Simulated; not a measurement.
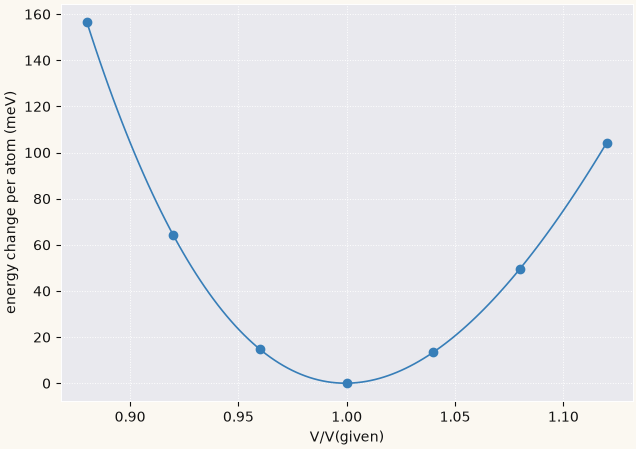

Plotted: energy change per atom against V/V(given).

Computed with an electronic-structure code: plane-wave DFT, scalar-relativistic PAW made under PBE with cores redone for the functional, no dispersion; the given relaxed cell is scaled uniformly, energy at zero smearing counts from the unscaled cell, pressure at the given Fermi-Dirac smearing is positive in compression. Level: BLYP, no spin polarisation.

For which of these solids was it computed?
A. Cr, Im-3m (No. 229), 11.9 Å³/atom
B. Sn, Fd-3m (No. 227), 39.6 Å³/atom
C. In, Pm-3m (No. 221), 33.2 Å³/atom

Answer. A, Cr: energy change per atom from 0 meV to 157 meV, V0 11.93 Å³/atom, B0 235 GPa. The others give: In, energy change per atom from 0.00 meV to 39.04 meV, V0 33.25 Å³/atom, B0 19.3 GPa; Sn, energy change per atom from 0.00 meV to 62.80 meV, V0 39.48 Å³/atom, B0 28.5 GPa.

For Cr, limits of the calculation: held non-magnetic: a magnetic state may lie lower.

Timing: 21 timed runs behind this (BLYP equation of state) took 1.5 to 3.2 s of wall time each (median 1.9 s), on 2 to 4 threads (processor not recorded). The program was a development build.
